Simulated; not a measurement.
# Ta$_{3}$N$_{4}$: a changed input and its effect

System: Ta$_{3}$N$_{4}$ (P-43m, 7 atoms in the cell).
Method of run 1: DFT PBE, scalar-relativistic, plane waves, PAW, spin-polarised.

The structure was made by a generator, so it may or may not be a known phase. Text and figures count atoms from 1; the logs count them from 0 in places.

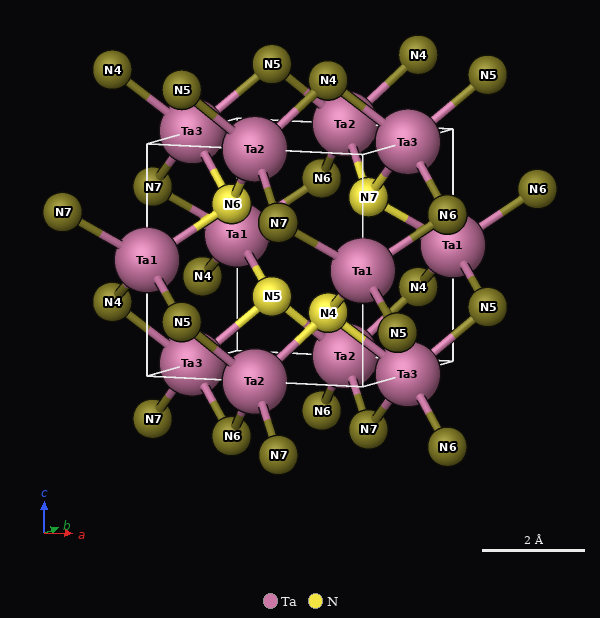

The input geometry (ball-and-stick view of the cell of the calculation, seen slightly off an axis; neighbours outside the cell are drawn fainter; atoms are numbered from 1 in the order of the input). Near neighbours in the crystal (not all of them lie inside the picture): Ta has 4 N at 2.08 Å; N has 3 Ta at 2.08 Å.

### The input, run 1
```yaml
crystal:
  lattice:
    - [4.61143606, 0.0, 0.0]
    - [0.0, 4.61143606, 0.0]
    - [0.0, 0.0, 4.61143606]
  atoms:
    - { symbol: Ta, position: [0.0, 0.0, 0.5], spin: 1.0 }
    - { symbol: Ta, position: [0.5, 0.0, 0.0], spin: 1.0 }
    - { symbol: Ta, position: [0.0, 0.5, 0.0], spin: 1.0 }
    - { symbol: "N", position: [0.72377767, 0.27622233, 0.27622233] }
    - { symbol: "N", position: [0.27622233, 0.72377767, 0.27622233] }
    - { symbol: "N", position: [0.27622233, 0.27622233, 0.72377767] }
    - { symbol: "N", position: [0.72377767, 0.72377767, 0.72377767] }
basis:
  ecutwfc: 420
kpoints:
  mp_grid: { grid: [4, 4, 4] }
hamiltonian:
  xc: pbe
scf:
  occupations: { method: gaussian, width: 0.1 }
  lower_state_search: "off"
output:
  forces: true
  stress: true
  eigenvalues: true
  populations: true
magnetization:
  spin_polarized: true
```

Launched with:
```bash
dft run input.yaml --threads 1 --pin off --max-ram 2048MiB --backend cpu --events-out ev --progress --plain --runs-dir out
```

Hardware: 1 thread of Intel Xeon (Granite Rapids), 64 GiB of memory available, shared host.

### Output, shortened to warnings, some set-up lines, iterations and results (run 1)
```
WARN: the starting moments were not kept: the SCF closed with an absolute magnetisation of 4.7e-6 μB, where they sum to 3 μB in size (3 sites). That is at most 0.1 of that sum. Measured as dr2_m measures the in/out step, that magnetisation stands 1.0e-12 eV from none, at or under the dr2_threshold of 1.0e-7 eV: it is no larger than a step whose dr2_m would equal this threshold. The system may …
Basis set: ecut = 420 eV, 1935 PW (Γ), exchange–correlation on 64×64×64 points (8 copies of the dense FFT grid, shifted against one another)
Symmetry: 24 space group operations
k-points: 10 of 64 (time reversal used)
Initial density: superposition of atomic densities (chi_scale 0.1, normalization cell, long waves kept (reshape's long-wave potential 0.03 eV rms))
[...]
SCF iter   1: F=—  HF=-31336.533353 eV  |F-HF|=—  |Δ(HF+E_count)|=         —  Δρ=4.52e-2 (↑4.20e-2 ↓4.52e-2)  dr2=4.03e0  dr2_m=8.14e-1  M=0.672 μB ∫|m|=0.876 μB  β_m=0.30  …
SCF iter   2: F=—  HF=-31336.110528 eV  |F-HF|=—  |Δ(HF+E_count)|=   4.23e-1  Δρ=3.31e-2 (↑2.84e-2 ↓3.31e-2)  dr2=1.68e0  dr2_m=4.43e-1  M=0.486 μB ∫|m|=0.707 μB  β_m=0.30  …
SCF iter   3: F=—  HF=-31335.901040 eV  |F-HF|=—  |Δ(HF+E_count)|=   2.09e-1  Δρ=2.25e-2 (↑1.76e-2 ↓2.25e-2)  dr2=5.94e-1  dr2_m=2.43e-1  M=0.352 μB ∫|m|=0.561 μB  β_m=0.30  …
SCF iter   4: F=—  HF=-31335.824265 eV  |F-HF|=—  |Δ(HF+E_count)|=   7.68e-2  Δρ=1.30e-2 (↑1.30e-2 ↓1.30e-2)  dr2=4.37e-2  dr2_m=1.39e-1  M=0.216 μB ∫|m|=0.413 μB  β_m=0.30  …
SCF iter   5: F=—  HF=-31335.853909 eV  |F-HF|=—  |Δ(HF+E_count)|=   2.96e-2  Δρ=9.78e-3 (↑9.78e-3 ↓9.51e-3)  dr2=2.50e-2  dr2_m=7.65e-2  M=0.147 μB ∫|m|=0.322 μB  β_m=0.30  …
[... 6 lines ...]
SCF iter  12: F=—  HF=-31335.896382 eV  |F-HF|=—  |Δ(HF+E_count)|=   2.56e-5  Δρ=8.33e-5 (↑4.40e-5 ↓8.33e-5)  dr2=1.89e-5  dr2_m=3.86e-7  M=0.000 μB ∫|m|=0.002 μB  β_m=0.72  …
SCF iter  13: F=—  HF=-31335.896379 eV  |F-HF|=—  |Δ(HF+E_count)|=   3.11e-6  Δρ=6.54e-6 (↑6.17e-6 ↓6.54e-6)  dr2=2.53e-8  dr2_m=3.35e-8  M=-0.000 μB ∫|m|=0.000 μB  β_m=0.86  …
SCF iter  14: F=-31335.896379 eV  HF=-31335.896379 eV  |F-HF|=3.97e-10  |Δ(HF+E_count)|=   6.87e-8  Δρ=8.71e-7 (↑8.71e-7 ↓8.40e-7)  dr2=3.66e-9  dr2_m=2.30e-10  M=-0.000 μB …
SCF iter  15: F=-31335.896379 eV  HF=-31335.896379 eV  |F-HF|=2.26e-10  |Δ(HF+E_count)|=   1.22e-9  Δρ=3.54e-7 (↑3.54e-7 ↓3.28e-7)  dr2=1.07e-9  dr2_m=1.43e-11  M=0.000 μB …
SCF 1 converged in 15 iterations: F = -31335.896379 eV  dr2 = 1.07e-9
SCF converged after 15 iterations
Magnetization: 0.0000 μB (29.5000 up, 29.5000 down)
Absolute magnetization: 0.0000 μB (∫|ρ↑−ρ↓|, with the PAW one-centre terms)
Spin contamination: 0.0000 ħ² per cell (⟨S²⟩ above its minimum at these occupations)
Per-site moments (μB) at R_I (Å): [(2.0903395353810566e-7, 0.8563654948765467), (2.090339534947341e-7, 0.8563654948765465), (2.0903395351545275e-7, 0.8563654948765465), (1.348831403649804e-7, 0.8563654948765467), (1.348831403731646e-7, 0.8563654948765467), (1.348831403182664e-7, …
Free energy (F): -31335.896379 eV
Harris-Foulkes:  -31335.896379 eV  (|F-HF|=2.26e-10)
Internal energy: -31335.889008 eV  (E = F + TS)
E sigma→0 (E₀):  -31335.892694 eV
Entropy (-TS):   -0.007371 eV (-1.053 meV/atom)
Fermi energy:    12.985243 eV
--- Per-component energies (eV) ---
  E_band       = -510.374875
  E_kinetic    = 1597.802237
  E_local      = -3101.558302  (includes V_loc(G=0)·N_el)
  E_nonlocal   = 225.478714
  E_hartree    = 1044.256316
  E_xc         = -888.736147
  E_vxc        = -908.099538  (∫ρ·V_xc dr)
  E_paw        = -25696.315479  (= ΣΔE_a)
  E_vpaw       = -412.510791  (= ΣTr[D̂ρ^β])
  E_aug_tail   = 0.000809  (compensation charges beyond the density's cutoff)
  E_ewald      = -4516.817157
  E_smearing   = -0.007371  (= −TS)
  E_closure    = 0.000000  (closes the sum)
  Σ components = -31335.896379   (vs F -31335.896379, Δ=0.00e0)
--- Forces (eV/Å), atoms counted from 1 ---
  atom   1  Ta    -0.00000000     0.00000000    -0.00000000
  atom   2  Ta     0.00000000     0.00000000    -0.00000000
  atom   3  Ta    -0.00000000     0.00000000     0.00000000
  atom   4  N      1.43893249    -1.43893249    -1.43893249
  atom   5  N     -1.43893249     1.43893249    -1.43893249
  atom   6  N     -1.43893249    -1.43893249     1.43893249
  atom   7  N      1.43893249     1.43893249     1.43893249
  max |Σ_I F_I| component: 2.22e-16 eV/Å
--- Stress (GPa, compression-positive) ---
      -10.969403       0.000000      -0.000000
        0.000000     -10.969403       0.000000
       -0.000000       0.000000     -10.969403
  P = ⅓ Tr σ = -10.9694 GPa (-109.694 kbar)
--- Löwdin populations: 7 sites ---
  site symbol       q [e]    m [muB]
     0     Ta     11.9914     0.0000
     1     Ta     11.9914     0.0000
     2     Ta     11.9914     0.0000
     3      N      5.6640    -0.0000
     4      N      5.6640    -0.0000
     5      N      5.6640    -0.0000
     6      N      5.6640    -0.0000
  spilling = 0.006268 (of n_electrons = 59.000000)
```

For run 2 the input was changed thus:
```diff
-    - { symbol: Ta, position: [0.0, 0.0, 0.5], spin: 1.0 }
-    - { symbol: Ta, position: [0.5, 0.0, 0.0], spin: 1.0 }
-    - { symbol: Ta, position: [0.0, 0.5, 0.0], spin: 1.0 }
+    - { symbol: Ta, position: [0.0, 0.0, 0.5] }
+    - { symbol: Ta, position: [0.5, 0.0, 0.0] }
+    - { symbol: Ta, position: [0.0, 0.5, 0.0] }
-  populations: true
-magnetization:
-  spin_polarized: true
```

How does run 2 compare with run 1?

The energy is the same within 0.01 meV per atom. The SCF takes 7 iterations against 15. The two runs start from different initial densities, which also moves the count.

### Output, shortened to warnings, some set-up lines, iterations and results (run 2)
```
Basis set: ecut = 420 eV, 1935 PW (Γ), exchange–correlation on 64×64×64 points (8 copies of the dense FFT grid, shifted against one another)
Symmetry: 24 space group operations
k-points: 10 of 64 (time reversal used)
Initial density: superposition of atomic densities (neutral atoms: chi_scale 0, normalization atom), corrected by the library's trained network
[...]
SCF iter   1: F=—  HF=-31335.936060 eV  |F-HF|=—  |Δ(HF+E_count)|=         —  Δρ=1.36e-2  dr2=2.29e-1  ethr=1.77e-3  ⟨swp⟩=5.8  Hψ=1501  notcnv=0
SCF iter   2: F=—  HF=-31335.902542 eV  |F-HF|=—  |Δ(HF+E_count)|=   3.35e-2  Δρ=5.80e-3  dr2=4.04e-2  ethr=3.88e-4  ⟨swp⟩=1.0  Hψ=450  notcnv=0  defer=2
SCF iter   3: F=—  HF=-31335.896673 eV  |F-HF|=—  |Δ(HF+E_count)|=   5.87e-3  Δρ=1.89e-3  dr2=4.55e-3  ethr=6.86e-5  ⟨swp⟩=2.1  Hψ=511  notcnv=0  defer=2
SCF iter   4: F=—  HF=-31335.896276 eV  |F-HF|=—  |Δ(HF+E_count)|=   3.96e-4  Δρ=4.02e-4  dr2=1.63e-4  ethr=7.71e-6  ⟨swp⟩=2.0  Hψ=501  notcnv=0  defer=2
SCF iter   5: F=—  HF=-31335.896313 eV  |F-HF|=—  |Δ(HF+E_count)|=   3.63e-5  Δρ=9.26e-5  dr2=1.14e-5  ethr=2.76e-7  ⟨swp⟩=2.0  Hψ=474  notcnv=0  defer=2
SCF iter   6: F=—  HF=-31335.896379 eV  |F-HF|=—  |Δ(HF+E_count)|=   6.61e-5  Δρ=2.05e-5  dr2=6.25e-7  ethr=1.93e-8  ⟨swp⟩=2.0  Hψ=506  notcnv=0  defer=2
SCF iter   7: F=-31335.896379 eV  HF=-31335.896379 eV  |F-HF|=2.23e-9  |Δ(HF+E_count)|=   2.91e-7  Δρ=5.79e-6  dr2=5.19e-8  ethr=1.69e-10  ⟨swp⟩=10.2  Hψ=1550  notcnv=0
SCF 1 converged in 7 iterations: F = -31335.896379 eV  dr2 = 5.19e-8
SCF converged after 7 iterations
Free energy (F): -31335.896379 eV
Harris-Foulkes:  -31335.896379 eV  (|F-HF|=2.23e-9)
Internal energy: -31335.889008 eV  (E = F + TS)
E sigma→0 (E₀):  -31335.892693 eV
Entropy (-TS):   -0.007372 eV (-1.053 meV/atom)
Fermi energy:    12.985223 eV
--- Per-component energies (eV) ---
  E_band       = -510.376003
  E_kinetic    = 1597.802261
  E_local      = -3101.559387  (includes V_loc(G=0)·N_el)
  E_nonlocal   = 225.478638
  E_hartree    = 1044.257479
  E_xc         = -888.736158
  E_vxc        = -908.099539  (∫ρ·V_xc dr)
  E_paw        = -25696.315494  (= ΣΔE_a)
  E_vpaw       = -412.510842  (= ΣTr[D̂ρ^β])
  E_aug_tail   = 0.000809  (compensation charges beyond the density's cutoff)
  E_ewald      = -4516.817157
  E_smearing   = -0.007372  (= −TS)
  E_closure    = 0.000000  (closes the sum)
  Σ components = -31335.896379   (vs F -31335.896379, Δ=0.00e0)
--- Forces (eV/Å), atoms counted from 1 ---
  atom   1  Ta    -0.00000000     0.00000000    -0.00000000
  atom   2  Ta     0.00000000     0.00000000    -0.00000000
  atom   3  Ta     0.00000000     0.00000000     0.00000000
  atom   4  N      1.43892610    -1.43892610    -1.43892610
  atom   5  N     -1.43892610     1.43892610    -1.43892610
  atom   6  N     -1.43892610    -1.43892610     1.43892610
  atom   7  N      1.43892610     1.43892610     1.43892610
  max |Σ_I F_I| component: 4.44e-16 eV/Å
--- Stress (GPa, compression-positive) ---
      -10.969463       0.000000       0.000000
       -0.000000     -10.969463       0.000000
        0.000000       0.000000     -10.969463
  P = ⅓ Tr σ = -10.9695 GPa (-109.695 kbar)
```

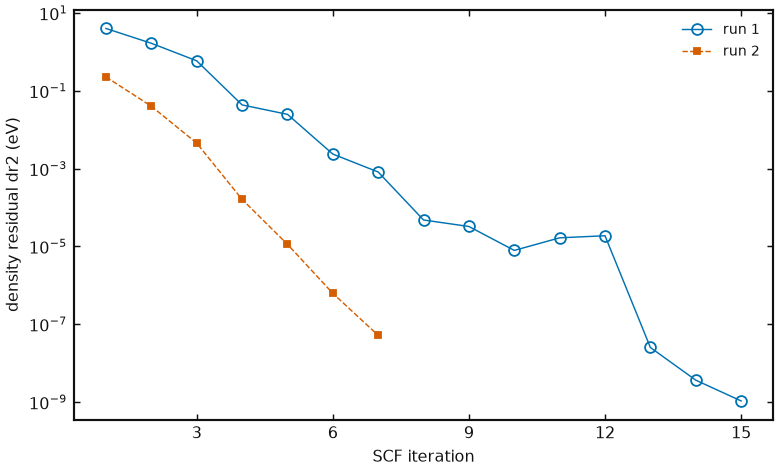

Convergence of the two runs: density residual dr2 against the SCF iteration. Run 1 takes 15 iterations in all, and run 2 takes 7.

### The two runs side by side

| quantity | run 1 | run 2 |
| --- | --- | --- |
| outcome | converged | converged |
| free energy per atom (eV) | −4476.5566 | −4476.5566 |
| energy per atom, smearing taken to zero (eV) | −4476.5561 | −4476.5561 |
| gap on the mesh (eV) | 0.00 | 0.00 |
| net moment of the cell (μB) | 0.00 | – |
| absolute moment of the cell (μB) | 0.00 | – |
| pressure (GPa) | −10.97 | −10.97 |
| largest force (eV/Å) | 2.492 | 2.492 |
| SCF iterations | 15 | 7 |
| irreducible k-points | 10 | 10 |
| plane waves at Γ | 1935 | 1935 |
| wall time (shared host) | 5.1 s | 1.5 s |

For both runs: Spin–orbit coupling is left out, which matters for Ta. The cell is under a tension of 11.0 GPa at this level, so it is not at its volume of zero pressure. For run 1: Warnings: starting moments were lost or changed. For run 2: The cell holds an odd number of electrons but the run has no spin polarisation.
